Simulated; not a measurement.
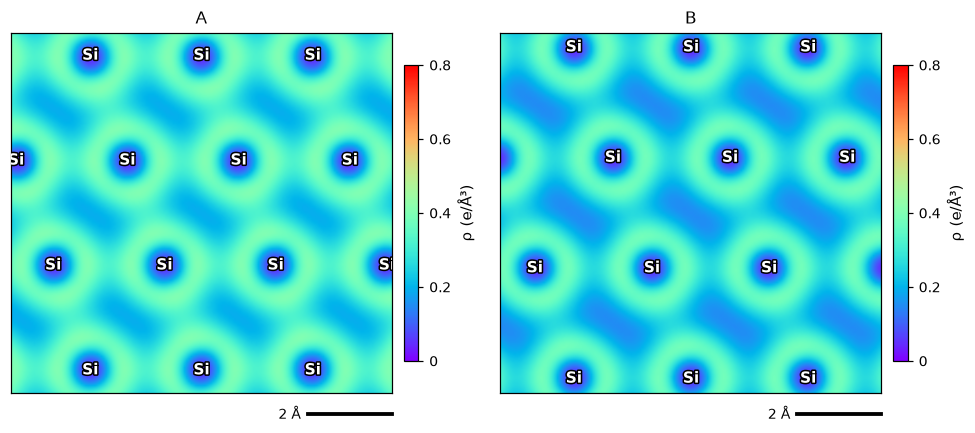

Si. The valence charge density (pseudo) of two cells that differ in size, on the (010) plane of each (indices in the axes of the calculation cell), at one length scale and on one colour scale; one has 14.2 and the other 16.6 Å³ an atom.

Computed with DFT, RPBE, plane waves (420 eV) with PAW, scalar-relativistic.

The larger cell:

```
Si
1.0
    -1.60612    1.60612    1.60612
     1.60612   -1.60612    1.60612
     1.60612    1.60612   -1.60612
Si
1
Direct
  0.00000 0.00000 0.00000
```

The smaller cell: a = 2.643 Å, b = 2.643 Å, c = 2.643 Å, α = 109.47°, β = 109.47°, γ = 109.47°.

**Which is the denser cell? Describe the effect of the change.**

Panel A is the smaller cell, by 14 % in volume. From the larger cell to the smaller, the shortest Si–Si contact goes from 2.78 to 2.64 Å, and the density at its midpoint from 0.26 to 0.32 e/Å³; the pressure goes from −8 to 4.3 GPa.

Cost: of two timed runs behind this (RPBE equation of state), the shorter took 0.55 s of wall time and the longer 0.56 s, on 2 threads of AMD EPYC 9R45 (Zen 5). The hosts were shared, and the program was a development build.
